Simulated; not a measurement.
HgSe, as given below.

```cif
data_structure
_symmetry_space_group_name_H-M 'P 1'
_symmetry_Int_Tables_number 1
_cell_length_a 6.0000
_cell_length_b 6.0000
_cell_length_c 6.0000
_cell_angle_alpha 90.000
_cell_angle_beta 90.000
_cell_angle_gamma 90.000
_cell_volume 216.00
loop_
_atom_site_label
_atom_site_type_symbol
_atom_site_fract_x
_atom_site_fract_y
_atom_site_fract_z
_atom_site_occupancy
Hg1 Hg 0.50000 0.00000 0.00000 1
Se1 Se 0.00000 0.00000 0.00000 1
Hg2 Hg 0.50000 0.50000 0.50000 1
Se2 Se 0.00000 0.50000 0.50000 1
Hg3 Hg 0.00000 0.00000 0.50000 1
Se3 Se 0.50000 0.00000 0.50000 1
Hg4 Hg 0.00000 0.50000 0.00000 1
Se4 Se 0.50000 0.50000 0.00000 1
```

Structure used: the input geometry of an electronic-structure calculation (not necessarily at equilibrium); the starting structure was generated, so it need not be a known form of this composition.

### Predict the first 4 clear peaks of the X-ray G(r) with σ = 0.07 Å, and name the atom pairs.

1. 3.00 Å: Hg–Se at 3.00 Å
2. 4.24 Å: Hg–Hg at 4.24 Å; Se–Se at 4.24 Å
3. 5.20 Å: Hg–Se at 5.20 Å
4. 6.00 Å: Hg–Hg at 6.00 Å; Se–Se at 6.00 Å

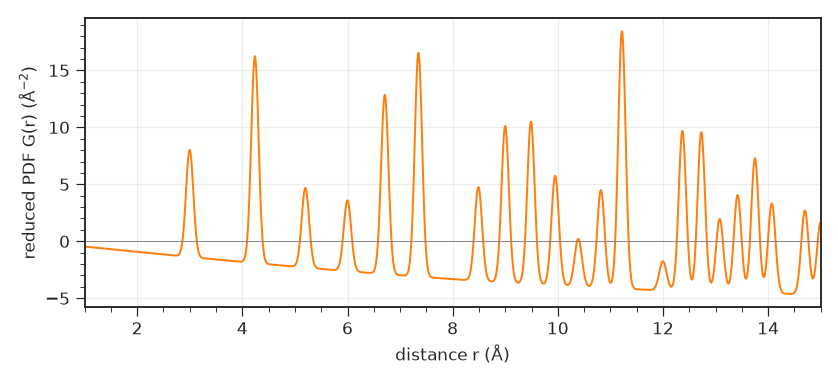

The curve is a calculated X-ray PDF: distances of the static structure, each pair weighted by the product of the atomic numbers (X-ray weights at Q = 0), broadened by Gaussians with σ = 0.07 Å, damped by exp(−(Q_damp r)²/2) with Q_damp = 0.060 Å⁻¹.

The PBEsol single point behind this (2 atoms in its input) took 1.5 s (wall time) on 4 threads (processor not recorded). The program was a development build.
